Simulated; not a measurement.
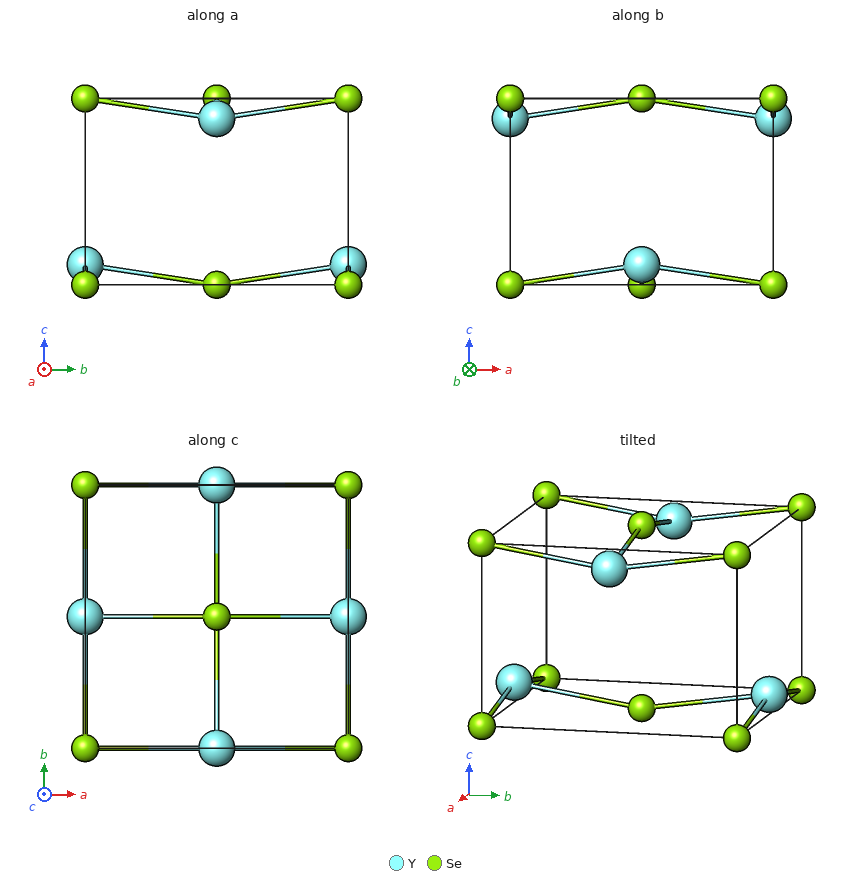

The figure gives a ball-and-stick picture of the atoms, viewed along the a axis, along the b axis, along the c axis and slightly off an axis. The edges of the conventional unit cell are marked.

Lattice parameters: a = 5.5616 Å, b = 5.5616 Å, c = 3.9375 Å, α = 90.000°, β = 90.000°, γ = 90.000°.

Q: Turn the picture into a CIF in P1 with every atom of the cell, with free fractional coordinates to two decimals.

A:
```cif
data_structure
_symmetry_space_group_name_H-M 'P 1'
_symmetry_Int_Tables_number 1
_cell_length_a 5.5616
_cell_length_b 5.5616
_cell_length_c 3.9375
_cell_angle_alpha 90.000
_cell_angle_beta 90.000
_cell_angle_gamma 90.000
_cell_volume 121.79
loop_
_atom_site_label
_atom_site_type_symbol
_atom_site_fract_x
_atom_site_fract_y
_atom_site_fract_z
_atom_site_occupancy
Y1 Y 0.50 0.00 0.11 1
Y2 Y 0.00 0.50 0.89 1
Se1 Se 0.00 0.00 0.00 1
Se2 Se 0.50 0.50 0.00 1
```

Origin of the cell: a structure type filled with these elements by a generator (whether the compound takes this form wasn't checked). Earlier steps of the study, as a rule a relaxation of our own, may have changed the cell and positions, so they can lie some per cent off the listed ones. It was run through an electronic-structure code as a DFT input.

The LDA single point behind this (4 atoms in its input) took 6.9 s (wall time) on 2 threads of Arm Neoverse V2, with a peak memory of 0.47 GiB. Command: `dft run input.yaml --threads 2 --pin off --max-ram 2662MiB --backend cpu --events-out ev --progress --plain --runs-dir out`. The host was shared with other jobs. The program was a development build.
